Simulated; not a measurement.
Phonon calculation of AlH3 (part 2 of 2)

The same run, continued: AlH3 (P4/mbm, 8 atoms in the cell); DFT PBE, scalar-relativistic, plane waves, PAW, no spin polarisation; cutoff 420 eV, 6×6×8 k-mesh, fixed occupations. The structure was made by a generator, so it may or may not be a known phase.

Geometry of the input (Å; fractional positions):
```
4.7178  0.0000  0.0000
0.0000  4.7178  0.0000
0.0000  0.0000  3.4306
Al 0.5000  0.5000  0.0000
Al 0.0000  0.0000  0.0000
H  0.8113  0.3113  0.0000
H  0.6887  0.8113  0.0000
H  0.5000  0.5000  0.5000
H  0.1887  0.6887  0.0000
H  0.3113  0.1887  0.0000
H  0.0000  0.0000  0.5000
```

What the program printed, continued
```
  solved inside a basis spanned on kpoints, on 6×6×8 k-points, its susceptibility summed on 8×8×12: ε∞ is read to err by 1.0e-2, Z* by 1.2e-2 e (field_mesh: kpoints solves on kpoints); Z* is corrected for what the basis lacks
  optical modes at Γ without the LO–TO term, one row a degenerate level:
      ω (cm⁻¹)  modes    IR ((D/Å)²/amu)
        183.80      1             0.0000
        300.49      2             8.7772
        540.01      1            69.4291
        555.91      1             0.0000
        572.85      2            86.1732
        621.69      1             0.0000
        665.79      2             0.0000
        722.62      2             1.5696
        754.06      2            41.5465
        982.46      1             0.0000
       1487.53      1             0.0000
       1772.99      2           173.4259
       1814.71      1            99.2093
       1822.31      1             0.0000
       2002.57      1             0.0000
  optical modes at Γ + LO–TO along q̂ = [1.0000, 0.0000, 0.0000]:
      ω (cm⁻¹)  modes    IR ((D/Å)²/amu)
        183.80      1             0.0000
        300.49      1             4.3886
        317.76      1             0.5449
        540.01      1            69.4291
        555.91      1             0.0000
        572.85      1            43.0866
        621.69      1             0.0000
        665.79      2             0.0000
        670.99      1             4.7019
        722.62      1             0.7848
        723.92      1             0.0926
        754.06      1            20.7732
        900.52      1            37.5476
        982.46      1             0.0000
       1487.53      1             0.0000
       1772.99      1            86.7129
       1814.71      1            99.2093
       1822.31      1             0.0000
       1956.75      1           112.8592
       2002.57      1             0.0000
  optical modes at Γ + LO–TO along q̂ = [0.0000, 1.0000, 0.0000]:
      ω (cm⁻¹)  modes    IR ((D/Å)²/amu)
        183.80      1             0.0000
        300.49      1             4.3886
        317.76      1             0.5449
        540.01      1            69.4291
        555.91      1             0.0000
        572.85      1            43.0866
        621.69      1             0.0000
        665.79      2             0.0000
        670.99      1             4.7019
        722.62      1             0.7848
        723.92      1             0.0926
        754.06      1            20.7732
        900.52      1            37.5476
        982.46      1             0.0000
       1487.53      1             0.0000
       1772.99      1            86.7129
       1814.71      1            99.2093
       1822.31      1             0.0000
       1956.75      1           112.8592
       2002.57      1             0.0000
  optical modes at Γ + LO–TO along q̂ = [0.0000, 0.0000, 1.0000]:
      ω (cm⁻¹)  modes    IR ((D/Å)²/amu)
        183.80      1             0.0000
        300.49      2             8.7772
        555.91      1             0.0000
        572.85      2            86.1732
        621.69      1             0.0000
        665.79      2             0.0000
        722.62      2             1.5696
        754.06      2            41.5465
        819.83      1            42.3365
        982.46      1             0.0000
       1487.53      1             0.0000
       1772.99      2           173.4259
       1822.31      1             0.0000
       2002.57      1             0.0000
       2019.60      1           126.3019
--- Phonons (arbitrary-q DFPT): 6 irreducible q on the 2×2×2 mesh ---
  q = [0.0000, 0.0000, 0.0000] (star 1, of the zone-centre solve; hermiticity 3.51e-8, symmetrization 9.07e-9): -0.00 -0.00 -0.00 183.80 300.49 300.49 540.01 555.91 572.85 572.85 621.69 665.79 665.79 722.62 722.62 754.06 754.06 982.46 1487.53 1772.99 1772.99 1814.71 1822.31 2002.57
  q = [0.0000, 0.0000, -0.5000] (star 1, 6 solved perturbations in 475 linear systems a pass and spin channel, the states on 100 of 288 k-point pairs; hermiticity 9.21e-9, symmetrization 3.35e-9): -243.75 -243.75 144.96 144.96 351.76 354.05 354.05 424.73 555.76 639.29 639.29 655.80 750.61 750.61 830.76 873.27 873.27 974.22 1525.00 1532.95 1775.05 1775.05 1997.82 2079.60
  q = [0.0000, -0.5000, 0.0000] (star 2, 9 solved perturbations on 100 of 288 k-point pairs; hermiticity 4.40e-7, symmetrization 1.43e-7): 143.62 143.62 210.76 210.76 247.41 247.41 598.99 598.99 631.72 631.72 644.11 644.11 679.99 679.99 715.11 715.11 936.21 936.21 1674.29 1674.29 1818.62 1818.62 1977.80 1977.80
  q = [0.0000, -0.5000, -0.5000] (star 2, 9 solved perturbations on 100 of 288 k-point pairs; hermiticity 2.08e-7, symmetrization 7.99e-8): 260.42 260.42 285.65 285.65 289.08 289.08 314.67 314.67 505.11 505.11 681.01 681.01 817.50 817.50 857.72 857.72 901.07 901.07 1608.99 1608.99 1672.86 1672.86 2051.30 2051.30
  q = [-0.5000, -0.5000, 0.0000] (star 1, 6 solved perturbations in 475 linear systems a pass and spin channel, the states on 100 of 288 k-point pairs; hermiticity 3.26e-7, symmetrization 1.82e-7): 139.82 139.82 142.61 142.61 320.04 320.04 580.74 580.74 581.80 581.80 654.82 654.82 706.37 706.37 766.12 766.12 923.32 923.32 1776.06 1776.06 1818.76 1818.76 1929.12 1929.12
  q = [-0.5000, -0.5000, -0.5000] (star 1, 6 solved perturbations in 475 linear systems a pass and spin channel, the states on 100 of 288 k-point pairs; hermiticity 1.35e-7, symmetrization 4.31e-8): -215.32 -215.32 183.29 183.29 356.02 356.02 375.34 375.34 651.69 651.69 737.13 737.13 774.02 774.02 878.67 878.67 890.31 890.31 1450.75 1450.75 1777.13 1777.13 2032.67 2032.67
  sum rule: each row above includes the acoustic sum rule's correction from the zone centre's row sums; it moved no ω² by more than (9.76 cm⁻¹)²
  mesh force constants: q→R imaginary residual 9.43e-18; ASR residual 6.901e-4 → 0.000e0 eV/Å²; symmetrization residual 4.441e-15 eV/Å²
  interpolated dispersion: 76 rows × 24 modes
  density of states and harmonic sums: on the 14×14×18 q-mesh, interpolated from the force constants of a 2×2×2 supercell (with the dipole–dipole term)
  largest difference from the sums on the solved wave vectors: F 8.12e-2 eV, S 1.37e-4 and C_V 5.33e-5 eV/K
  zero-point energy: 1.267593 eV/cell   skipped modes (ω ≤ 0): 108, of them read as no rigid motion or as one in doubt: 105 (2.438e-1 modes/cell left out, lowest -243.75 cm⁻¹)   left out of the sums: 1.02e-2 of the cell's modes: C_V's classical limit lies that fraction below 3 k_B per atom; for a crystal, a wire or a layer, F and S can be off by more, and a phonons.interpolated_qmesh denser along its periods is the remedy for the sampling
```

File phthermo.tsv
```
# format = dft-phthermo/1
# interpolated_qmesh = 14 14 18
# force_constants_supercell = 2 2 2
# non_analytic_term = included (the dipole-dipole term of the run's Born effective charges and high-frequency dielectric tensor (where they are solved with the displacements' responses and are means over more operations than the force constants, of those that the k mesh gives, averaged as the force constants are; where they are of points inside a basis, what they differ from the k mesh's own by stays in what lies between the sampled wave vectors) is in the interpolated dynamical matrix, and no dipole-quadrupole or higher term is, so what lies between sampled wave vectors stays as converged as the mesh, the term itself as its tensors are in theirs, and near GAMMA the transverse optical and acoustic branches of a crystal with a site that is no centre of inversion can stay off; a row of a path at GAMMA holds the limit along its piece of the path (the whole path, where it does not jump; a piece that never leaves GAMMA stands at zero macroscopic field), a row of a mesh at GAMMA stands at zero macroscopic field with that point's weight, and on a cell with vacuum the term is the periodic stack's, or with phonons.isolated the sheet's or wire's own, and can move a branch further from a solve)
# zero_point_energy_ev = 1.2675933673e0
# n_skipped_modes = 108
# share_of_modes_left_out = 1.0192271353e-2
# vibrations_at_or_below_zero_n_entries = 105
# vibrations_at_or_below_zero_modes_per_cell = 2.4376417234e-1
# vibrations_at_or_below_zero_lowest_omega_inv_cm = -243.754
# rigid_motions_known_by = declared
# t_k	f_vib_ev	s_ev_per_k	c_v_ev_per_k
0.0000	1.2675933673e0	0.0000000000e0	0.0000000000e0
100.0000	1.2642812478e0	1.1451289046e-4	2.4357079233e-4
200.0000	1.2391849733e0	3.9678925884e-4	6.0667417172e-4
300.0000	1.1842001111e0	7.0276769163e-4	9.0921433168e-4
400.0000	1.0990599684e0	9.9673984697e-4	1.1341957785e-3
500.0000	9.8558593025e-1	1.2689629302e-3	1.3046938065e-3
600.0000	8.4600617560e-1	1.5190757059e-3	1.4376567984e-3
700.0000	6.8244794915e-1	1.7488797377e-3	1.5424809946e-3
800.0000	4.9683682965e-1	1.9604818599e-3	1.6254952277e-3
900.0000	2.9089091333e-1	2.1558976121e-3	1.6915537259e-3
1000.0000	6.6135516678e-2	2.3369602269e-3	1.7444642470e-3
```

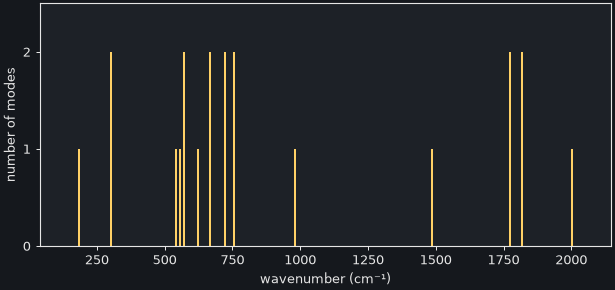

**Figure 1.** Optical phonons at the zone centre (no LO–TO term); neighbouring modes closer than 8 cm⁻¹ are counted in one stick. 21 modes from 184 to 2003 cm⁻¹, none imaginary.

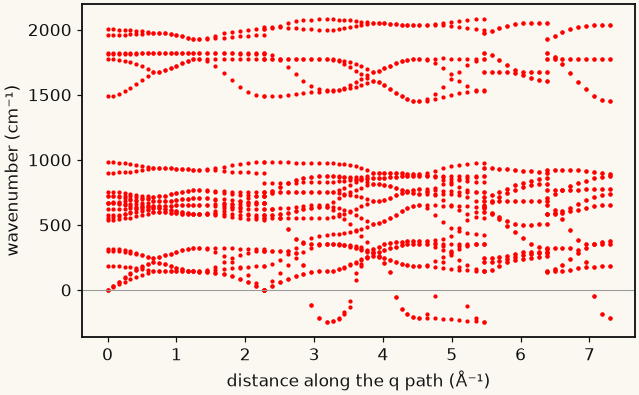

**Figure 2.** Phonon frequencies along the path of the input (imaginary ones negative). The highest is 2080 cm⁻¹; the lowest is 244i cm⁻¹, so the structure is dynamically unstable.

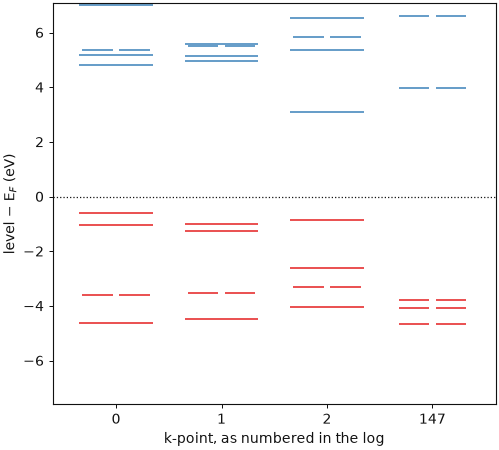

**Figure 3.** Kohn–Sham levels near the Fermi level (dotted) at the few k-points that the log prints; levels within 0.02 eV of each other stand side by side. Among these points the highest filled and lowest empty levels are 3.68 eV apart; the gap on the full mesh, 0.81 eV, has an edge at a point that isn't printed.

Cost: the PBE phonon run behind this took 4.7 min of wall time on one thread of Arm Neoverse V1, with a peak memory of 0.76 GiB. The command was `dft run input.yaml --threads 1 --pin off --max-ram 2048MiB --backend cpu --events-out ev --progress --plain --runs-dir out`. The host was shared with other jobs. The program was a development build.
